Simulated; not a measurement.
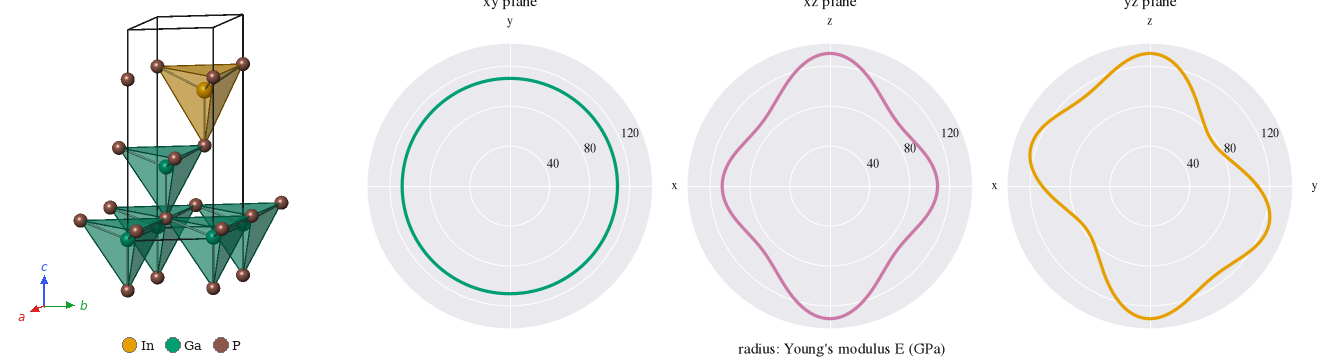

Caption: Young's modulus as a function of direction in the xy, xz and yz planes for InGa₂P₃, space group P3m1 (No. 156) (cell built by us, not taken from a database). The cell is drawn beside the plot.

Over all directions E runs from 77 to 133 GPa, a ratio of 1.73. E is 108 GPa along x, 108 GPa along y and 133 GPa along z, and 109 GPa along the body diagonal x + y + z. The Hill averages are K = 69 GPa and G = 42 GPa, Poisson's ratio 0.25; K/G = 1.64.

Computed with an electronic-structure code: elastic stress-strain coefficients at zero temperature from small strains of the given cell, Voigt order xx yy zz yz xz xy, Cartesian axes of the cell vectors; plane waves with PAW datasets, Γ-centred k mesh. Level: PBE, no spin polarisation.

- wave cutoff: 420 eV
- k mesh: 12×12×4
- occupations: fixed
- ions: relaxed
- strain amplitude: 0.002

Starting cell:
```xyz
6
Lattice="3.9983 0.0000 0.0000 -1.9992 3.4626 0.0000 0.0000 0.0000 9.8361" Properties=species:S:1:pos:R:3 pbc="T T T"
In    0.0000    2.3084    6.5418
Ga    0.0000    0.0000    0.0645
Ga    1.9992    1.1542    3.2087
P     0.0000    0.0000    7.5258
P     0.0000    2.3084    3.9695
P     1.9992    1.1542    0.8209
```

Cost: the PBE elastic-constant run behind this (6 atoms in its input) needed 8.1 min of wall time on 4 threads of Intel Xeon 6975P-C (Granite Rapids), with a peak memory of 1.3 GiB. Command: `dft run input.yaml --threads 4 --pin off --max-ram 8192MiB --backend cpu --events-out ev --progress --plain --runs-dir out`. The host was shared, and the program was a development build.
